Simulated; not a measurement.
Th3Si2: several calculations on one system

### Relaxation

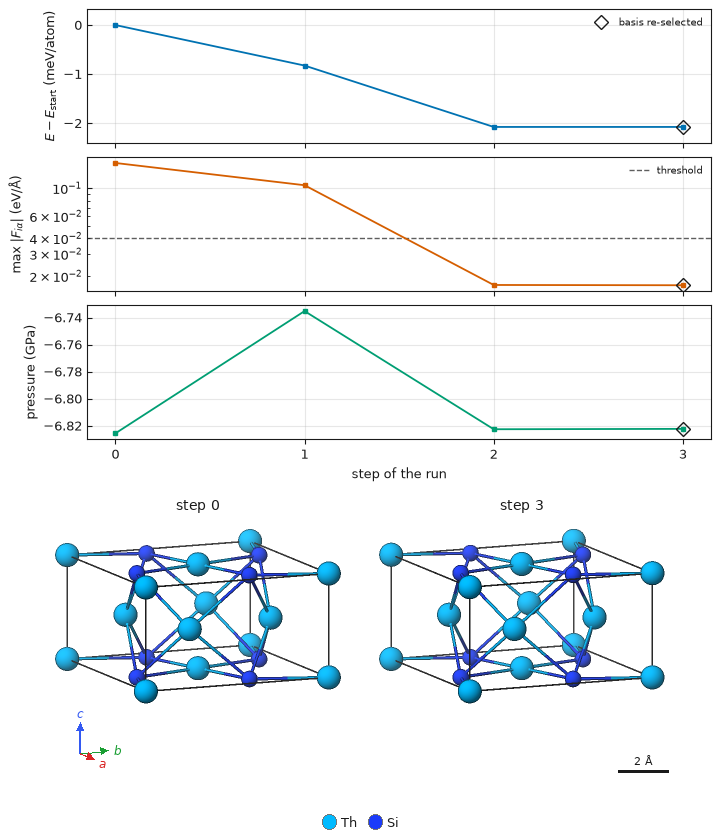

First and last geometry of a relaxation of crystalline Th3Si2 (built on the U3Si2 type) (coarse preliminary run), with the history of the run. The picture is a ball-and-stick view of the cell of the calculation, seen slightly off an axis.

Level of theory: DFT PBE, scalar-relativistic, plane waves, PAW. Set-up: plane-wave cutoff 420 eV; k-point mesh 4 × 4 × 4; occupations gaussian; smearing width 0.05 eV; no spin polarisation; cell relaxed at fixed volume; force threshold 0.04 eV/Å; at most 40 steps.

Q: Read the history and describe the run.

A: It converged. The largest moves relative to the cell, 0.042 Å, are those of Th atoms. By element the largest moves are Th 0.042 Å, Si 0.002 Å. The drawn cell changes at constant volume: a = b 8.086 → 8.074 Å (−0.1 %), c 4.288 → 4.300 Å (+0.3 %). Some distances before and after: Si–Th 3.152 → 3.186 Å, Si–Th 3.269 → 3.244 Å. The space group stays P4/mbm (No. 127). Over 2 accepted moves (3 points after the start) the energy falls by 2.1 meV per atom. The largest force component left free by the constraints goes from 0.16 to 0.017 eV/Å. The pressure goes from −6.83 to −6.82 GPa. The SCF was repeated once at an unchanged geometry on a basis and grid sized afresh for the cell, which shifted the energy by less than 0.05 meV per atom at most. Cost: 25 s on 8 threads of Arm Neoverse N1, with other jobs on the host, peak memory 1.3 GiB.

```
step  E − E(0), meV/atom  largest force component, eV/Å  pressure, GPa                      note
   0                0.00                         0.1592          -6.83                          
   1               -0.83                         0.1059          -6.74                          
   2               -2.08                         0.0170          -6.82                          
   3               -2.08                         0.0169          -6.82  same geometry, new basis
```

### Dynamics

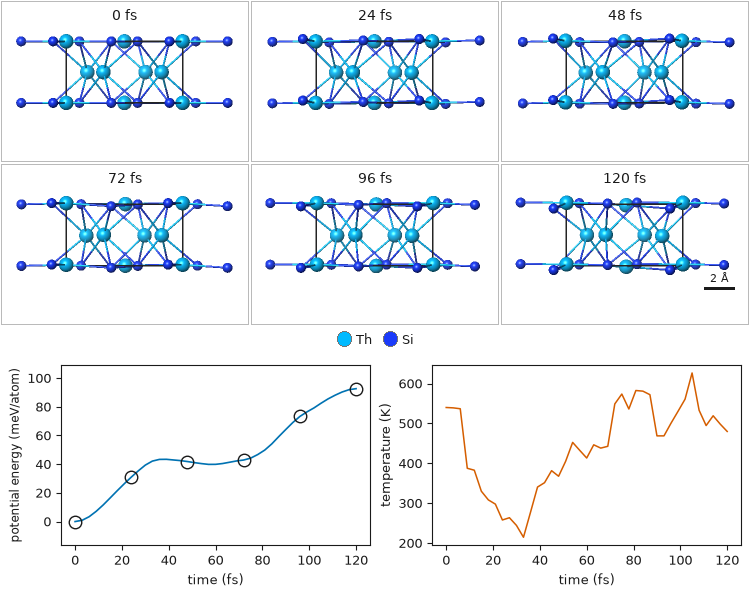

First-principles dynamics of a 10-atom cell of Th$_{3}$Si$_{2}$ (built on the U3Si2 type), 120 fs long. Frames and the history of the run. The picture is a ball-and-stick view of the simulation cell, seen along the b axis. Bonds to atoms that aren't drawn are left out.

Level of theory: DFT PBE, scalar-relativistic, plane waves, PAW. Run with plane-wave cutoff 420 eV; k-point mesh 2 × 2 × 4; Gaussian smearing 0.05 eV; Langevin thermostat (NVT); set temperature 600 K; time step 3 fs.

> What happens in this trajectory?

Root-mean-square distances from the starting positions over the second half, with the common drift of all atoms taken out: Si 0.18 Å, Th 0.11 Å. The run lasts only 120 fs, too short to tell vibration from diffusion. Over the second half the temperature averages 515 K (spread ±56 K). The potential energy still changes at the end, so equilibrium isn't shown. The potential energy in the second half lies on average 64.5 meV per atom above the first frame. The mean pressure there is 1.6 GPa.

Limits of the set-up: the k-point mesh may be coarse for a cell with partly filled bands.

### Dynamics

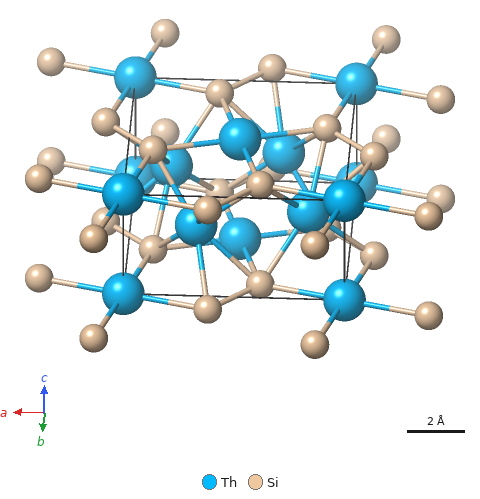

Starting frame of a dynamics run of a 10-atom cell of Th3Si2 (built on the U3Si2 type). A ball-and-stick model of the simulation cell, seen from a free direction. Bonds to atoms that aren't drawn are left out.

The calculation used an electronic-structure code, DFT PBE, scalar-relativistic, plane waves, PAW.

Input
```yaml
crystal:
  lattice:
    - [7.8511562758, 0.0, 0.0]
    - [0.0, 7.8511562758, 0.0]
    - [0.0, 0.0, 4.1505207226]
  atoms:
    - { symbol: Th, position: [0.0, 0.0, 0.0] }
    - { symbol: Th, position: [0.5, 0.5, 0.0] }
    - { symbol: Th, position: [0.1809649535, 0.6809649535, 0.5] }
    - { symbol: Th, position: [0.6809649535, 0.8190350465, 0.5] }
    - { symbol: Th, position: [0.3190350465, 0.1809649535, 0.5] }
    - { symbol: Th, position: [0.8190350465, 0.3190350465, 0.5] }
    - { symbol: Si, position: [0.387105654, 0.887105654, 0.0] }
    - { symbol: Si, position: [0.887105654, 0.612894346, 0.0] }
    - { symbol: Si, position: [0.112894346, 0.387105654, 0.0] }
    - { symbol: Si, position: [0.612894346, 0.112894346, 0.0] }
basis:
  ecutwfc: 420
  ecutrho_ratio: 4
kpoints:
  mp_grid: { grid: [2, 2, 4] }
hamiltonian:
  xc: pbe
scf:
  occupations: { method: gaussian, width: 0.05 }
output:
  forces: true
  stress: true
  eigenvalues: true
md:
  timestep: 1.5
  n_steps: 40
  ensemble: nvt_langevin
  temperature: 900
  initial_velocities: maxwell_boltzmann
  seed: 492310
```

Run as
```bash
dft run input.yaml --threads 8 --pin off --max-ram 12288MiB --backend cpu --events-out ev --progress --plain --runs-dir out
```

What does the trajectory do?

Answer. Over the second half the temperature averages 764 K (spread ±88 K). The potential energy still changes at the end, so equilibrium isn't shown. The potential energy in the second half lies on average 64.6 meV per atom above the first frame. The mean pressure there is 1.7 GPa. Root-mean-square distances from the starting positions over the second half, with the common drift of all atoms taken out: Si 0.16 Å, Th 0.13 Å. The run lasts only 60 fs, too short to tell vibration from diffusion.

Along the run (each row but the first and the last is the mean over the interval that it begins):

| time (fs) | potential energy (meV/atom) | T (K) | p (GPa) |
| --- | --- | --- | --- |
| 0.0 | 0.0 | 810 | 0.6 |
| 6.0 | 7.1 | 716 | 0.8 |
| 12.0 | 17.8 | 761 | 1.0 |
| 18.0 | 29.6 | 716 | 1.2 |
| 24.0 | 40.1 | 776 | 1.4 |
| 30.0 | 49.2 | 819 | 1.6 |
| 36.0 | 56.0 | 845 | 1.7 |
| 42.0 | 62.6 | 823 | 1.7 |
| 48.0 | 70.4 | 696 | 1.8 |
| 54.0 | 79.7 | 663 | 1.9 |
| 60.0 | 85.2 | 658 | 2.0 |

The paths of the atoms, magnified 3 times:

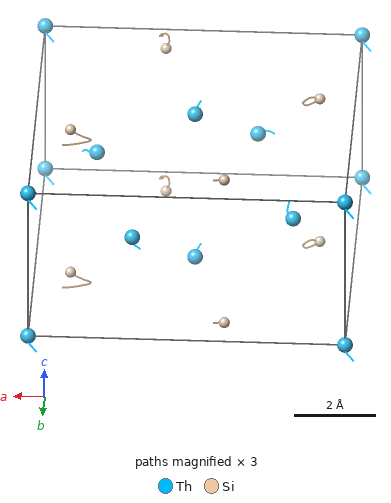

Limits of the set-up: the k-point mesh may be coarse for a cell with partly filled bands.

The run took 2.4 min on 8 threads of Arm Neoverse N1, with other jobs on the host, peak memory 0.89 GiB.
